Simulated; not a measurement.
Structure of CdHg:

```cif
data_structure
_symmetry_space_group_name_H-M 'P4/mmm'
_symmetry_Int_Tables_number 123
_cell_length_a 3.2285
_cell_length_b 3.2285
_cell_length_c 4.1647
_cell_angle_alpha 90.000
_cell_angle_beta 90.000
_cell_angle_gamma 90.000
_cell_volume 43.41
loop_
_atom_site_label
_atom_site_type_symbol
_atom_site_symmetry_multiplicity
_atom_site_Wyckoff_symbol
_atom_site_fract_x
_atom_site_fract_y
_atom_site_fract_z
_atom_site_occupancy
Cd1 Cd 1 d 0.50000 0.50000 0.50000 1
Hg1 Hg 1 a 0.00000 0.00000 0.00000 1
```

Structure used: the end point of a relaxation with DFT PBEsol, scalar-relativistic, plane waves, PAW; the starting structure was generated, so it need not be a known form of this composition.

**Which powder rings are expected with 300 kV electrons? List the innermost 4, leaving out those under 3 % of the strongest.**

| ring | radius | d (Å) | hkl |
| --- | --- | --- | --- |
| 1 | 3.92 nm⁻¹ | 2.55 | 101 |
| 2 | 4.38 nm⁻¹ | 2.28 | 110 |
| 3 | 4.80 nm⁻¹ | 2.08 | 002 |
| 4 | 6.19 nm⁻¹ | 1.614 | 200 |

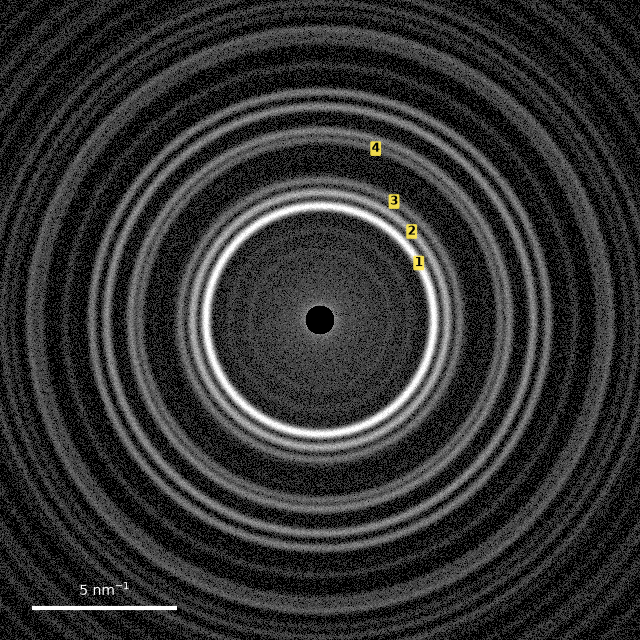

Simulated electron diffraction rings at 300 kV (λ = 0.0197 Å), scale in nm⁻¹ (radius = 1/d), for a fine-grained powder without texture. Kinematic intensities with B = 0.3 Å² for all atoms, without multiple scattering; brightness goes as intensity to the power 0.4, clipped at the top, with counting noise. Reflections closer than the ring width show as one ring. The numbers mark the rings of the table.

A run of the PBEsol cell relaxation behind this (2 atoms in its input) took 2 min of wall time on one thread (processor not recorded). The program was a development build.
